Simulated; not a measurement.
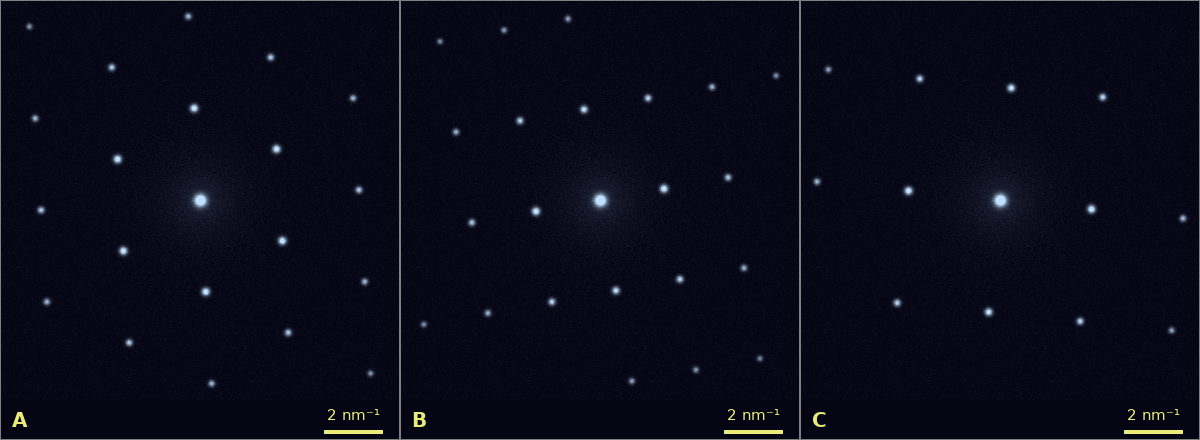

Simulated selected-area electron diffraction patterns (300 kV, kinematic approximation, thin crystal, B = 0.5 Å² for all atoms).

All three come from Rb, space group Pm-3m (No. 221), a = 4.395 Å. Structure: the input geometry of an electronic-structure calculation (not necessarily at equilibrium); the starting structure was generated, so it need not be a known form of this composition.

```
atom  site  symmetry       x       y       z
  Rb    1a      m-3m  0.0000  0.0000  0.0000
```

Assign the zone axes [110], [111], [211] to A, B and C.

A is [111]: hexagonal net of -1 1 0 at d = 3.11 Å and -1 0 1 at d = 3.11 Å, at 60.0°. B is [110]: rectangular net of 0 0 1 at d = 4.39 Å and 1 -1 0 at d = 3.11 Å, at 90.0°. C is [211]: rectangular net of 0 -1 1 at d = 3.11 Å and -1 1 1 at d = 2.54 Å, at 90.0°.

The run behind this took 0.65 s of wall time on 2 threads of Intel Xeon 6975P-C (Granite Rapids). The host was shared with other jobs. The program was a development build.
